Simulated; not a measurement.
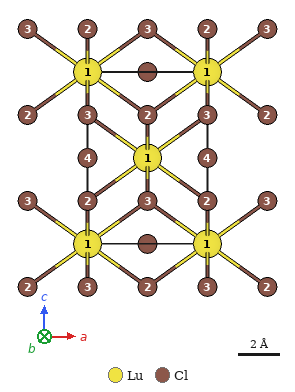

Solid LuCl3 (a generated structure, set up in I4/mmm) (coarse preliminary run), before the relaxation. Style: ball-and-stick. Shown: the conventional cell (2 times the calculation's cell), along the b axis. Lengths and directions refer to the drawn axes.

Level of theory: DFT PBE, scalar-relativistic, plane waves, PAW.

The input:
```yaml
crystal:
  lattice:
    - [-2.94374629, 2.94374629, 4.22067711]
    - [2.94374629, -2.94374629, 4.22067711]
    - [2.94374629, 2.94374629, -4.22067711]
  atoms:
    - { symbol: Lu, position: [0.0, 0.0, 0.0] }
    - { symbol: Cl, position: [0.75, 0.25, 0.5] }
    - { symbol: Cl, position: [0.25, 0.75, 0.5] }
    - { symbol: Cl, position: [0.5, 0.5, 0.0] }
basis:
  ecutwfc: 420
kpoints:
  mp_grid: { grid: [4, 4, 4] }
hamiltonian:
  xc: pbe
scf:
  occupations: { method: gaussian, width: 0.1 }
  lower_state_search: "off"
output:
  forces: true
  stress: true
  eigenvalues: true
relax:
  adjacent_minimum: "off"
  f_tol: 0.04
  max_steps: 70
  cell: { stress_tol: 0.4 }
```

Run as
```bash
dft run input.yaml --threads 1 --pin off --max-ram 2048MiB --backend cpu --events-out ev --progress --plain --runs-dir out
```

Q: Predict the outcome.

A: After 10 accepted moves (12 points after the start) the energy has fallen by 934 meV per atom. All forces vanish by symmetry, so only the cell relaxes. Pressure: −10.27 GPa at the start and 0.03 GPa at the end. The line search rejected the trial step at point 9 of the run, counted from 0. The SCF was repeated once at an unchanged geometry on a basis and grid sized afresh for the cell, which shifted the energy by 0.4 meV per atom at most. No atom moves by more than 0.005 Å relative to the cell. The drawn cell changes as follows: a = b 5.887 → 4.527 Å (−23.1 %), c 8.441 → 7.875 Å (−6.7 %); the volume changes by −44.9 %. Near-neighbour distances that change, for instance: Lu1–Cl4 4.163 → 3.201 Å, Lu1–Cl2 3.622 → 3.000 Å, Lu1–Cl4 (another image) 4.221 → 3.937 Å. New near contacts form: Lu1–Cl4 (4.16 → 3.20 Å). The space group stays I4/mmm (No. 139).

The structure at the end:

```xyz
4
Lattice="-2.2634 2.2634 3.9375 2.2634 -2.2634 3.9375 2.2634 2.2634 -3.9375" Properties=species:S:1:pos:R:3 pbc="T T T"
Lu    2.2634    2.2634   -3.9375
Cl    0.0000    2.2634    1.9687
Cl    2.2634    0.0000    1.9687
Cl    2.2634    2.2634    0.0000
```

After the run, drawn alike:

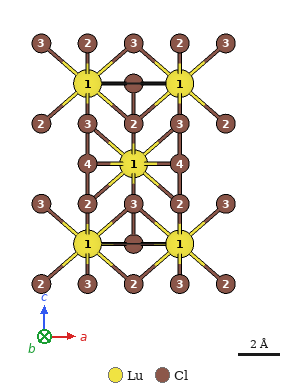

The PBE cell relaxation behind this (4 atoms in its input) took 47 s on one thread of Arm Neoverse V2, with a peak memory of 0.4 GiB. The host was shared, and the program was a development build.
